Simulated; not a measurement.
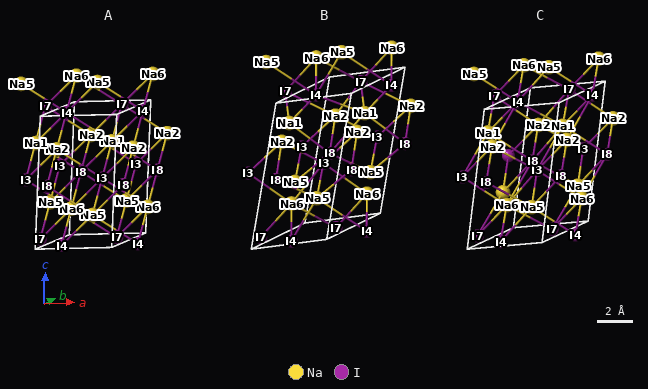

3 geometries from one relaxation of a crystal of NaI (built on the InSe-12 type type), in shuffled order. A ball-and-stick model of the cell of the calculation, reduced to other axes, seen slightly off an axis. Lengths and directions refer to the drawn axes.

Case: shaken.

These are results of DFT, PBEsol, plane waves, PAW, not measurements. (plane-wave cutoff 420 eV; k-point mesh 4 × 4 × 2; occupations fermi dirac; smearing width 0.05 eV; no spin polarisation; cell and atoms relaxed; force threshold 0.01 eV/Å; at most 120 steps)

> Put them in the order of the run, from the start to the converged end.

B, C, A. They are steps 0, 3, 11, at +0.925 eV per cell of the calculation, +0.341 eV per cell of the calculation relative to the last. The largest moves relative to the cell, 0.76 Å, are those of Na1 and I7. I7 goes roughly along [3 −1 1]. By element the largest moves are I 0.76 Å, Na 0.75 Å. The drawn cell changes as follows: a 4.403 → 4.532 Å (+2.9 %), b 8.699 → 7.839 Å (−9.9 %), c 8.786 → 7.839 Å (−10.8 %), α 62.9° → 70.7°, β 75.7° → 90.0°, γ 75.7° → 90.0°; the volume changes by −8.4 %. Some distances before and after: Na1–I3 4.697 → 3.197 Å, Na6–I8 4.523 → 3.198 Å, Na5–I7 4.450 → 3.198 Å, Na2–I4 4.360 → 3.197 Å. New near contacts form, among them: Na1–I3 (4.70 → 3.20 Å), Na2–I4 (4.36 → 3.20 Å), Na5–I7 (4.45 → 3.20 Å), Na6–I8 (4.52 → 3.20 Å). Bond angles that change, for instance: I4–Na5–I8 162.7° → 179.9°, Na2–I7–Na6 162.8° → 179.9°, Na1–I7–Na6 74.1° → 90.1°. Within 0.06 Å the space group is P1 at the start and Fm-3m at the end; at a tighter tolerance it can be lower. Over 9 accepted moves (11 points after the start) the energy falls by 0.925 eV per cell of the calculation. Largest force component: 0.75 eV/Å at the start, 0.0014 eV/Å at the end. Pressure: 0.65 GPa at the start and 0.00 GPa at the end. The SCF was repeated twice at an unchanged geometry on a basis and grid sized afresh for the cell, which shifted the energy by 4.6 meV per cell of the calculation at most.

Cost: the PBEsol relaxation behind this (8 atoms in its input) took 64 s of wall time on 2 threads of Intel Xeon 6975P-C (Granite Rapids), with a peak memory of 0.71 GiB. Launch command: `dft run input.yaml --threads 2 --pin off --max-ram 2211MiB --backend cpu --events-out ev --progress --plain --runs-dir out`. The host was shared with other jobs. The program was a development build.
